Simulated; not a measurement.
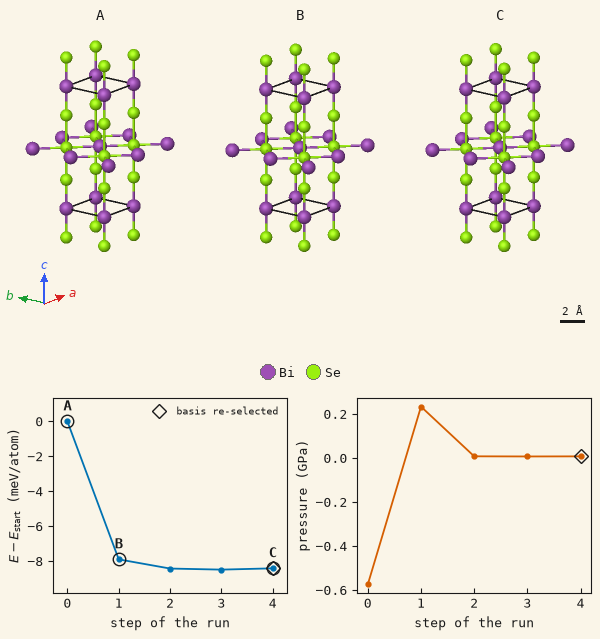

Frames of a relaxation of solid Bi₂Se₃ (a generated structure, set up in P4/mmm), marked on the history of the run. Style: ball-and-stick. Shown: the cell of the calculation, from a free direction.

These are results of DFT PBE, scalar-relativistic, plane waves, PAW, not measurements. Set-up: plane-wave cutoff 420 eV; k-point mesh 10 × 10 × 4; occupations gaussian; smearing width 0.1 eV; no spin polarisation; cell and atoms relaxed; force threshold 0.01 eV/Å; at most 80 steps.

Question: Describe the path.

Answer: After 3 accepted moves (4 points after the start) the energy has fallen by 8.4 meV per atom. The largest force component goes from 0.15 to 0.00079 eV/Å. The pressure goes from −0.57 to 0.01 GPa. The SCF was repeated once at an unchanged geometry on a basis and grid sized afresh for the cell, which shifted the energy by 0.1 meV per atom at most. The largest moves relative to the cell, 0.063 Å, are those of Se atoms. Bi stays in place. Cell: a = b 4.147 → 4.158 Å (+0.3 %), c 11.021 → 10.776 Å (−2.2 %). Volume −1.7 %. Among the contacts that change: Se–Se 2.907 → 2.780 Å, Bi–Se 2.932 → 2.940 Å, Bi–Se 2.604 → 2.608 Å. The space group stays P4/mmm (No. 123). The run took 2.4 min on 1 thread of Intel(R) Xeon(R) Platinum 8488C (Sapphire Rapids) (shared host), peak memory 0.71 GiB. Energy changes below include the shifts from bases selected anew. From step 0 to 1: Se atoms move most (0.05 Å), volume −1.8 %, energy −7.9 meV per atom. From step 1 to 4: energy −0.5 meV per atom.
